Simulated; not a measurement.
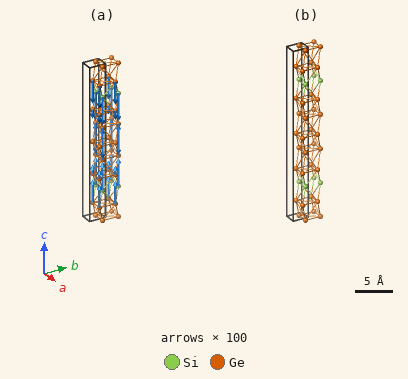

The structure of crystalline SiGe4 (a generated structure, set up in P-6m2) before (left) and after (right) a relaxation, at one scale. The blue arrows give the displacements (the part carried along by the change of the cell is left out), 100 times their true length.

The picture is a ball-and-stick view of the cell of the calculation, repeated 2 × 2 × 1 with one cell outlined, seen slightly off an axis.

Method: DFT PBE, scalar-relativistic, plane waves, PAW. Set-up: plane-wave cutoff 420 eV; k-point mesh 12 × 12 × 2; occupations gaussian; smearing width 0.1 eV; no spin polarisation; cell and atoms relaxed; force threshold 0.01 eV/Å; at most 80 steps.

What changed between the two?

Answer. The energy falls by 0.398 eV per cell of the calculation in 13 accepted moves (16 points after the start). The largest force component goes from 0.24 to 0.0036 eV/Å. The pressure goes from 0.36 to 0.01 GPa. The line search rejected the trial step at point 7 of the run, counted from 0. The SCF was repeated twice at an unchanged geometry on a basis and grid sized afresh for the cell, which shifted the energy by 6.1 meV per cell of the calculation at most. The largest moves relative to the cell, 0.043 Å, are those of Ge atoms. By element the largest moves are Ge 0.043 Å, Si 0.039 Å. The drawn cell changes as follows: a = b 3.169 → 2.997 Å (−5.4 %), c 21.442 → 23.694 Å (+10.5 %); the volume changes by −1.2 %. Near-neighbour distances that change, for instance: Ge–Ge 3.169 → 2.997 Å, Ge–Ge 2.899 → 3.053 Å, Ge–Ge 2.878 → 3.030 Å, Ge–Si 2.720 → 2.824 Å. Bond angles that change, for instance: Ge–Si–Ge 95.7° → 104.3°, Ge–Ge–Ge 100.6° → 108.3°, Ge–Si–Ge 71.3° → 64.1°. The space group stays P-6m2 (No. 187). The run took 13 min on 1 thread of Intel(R) Xeon(R) Processor @ 2.70GHz (shared host), peak memory 0.69 GiB.
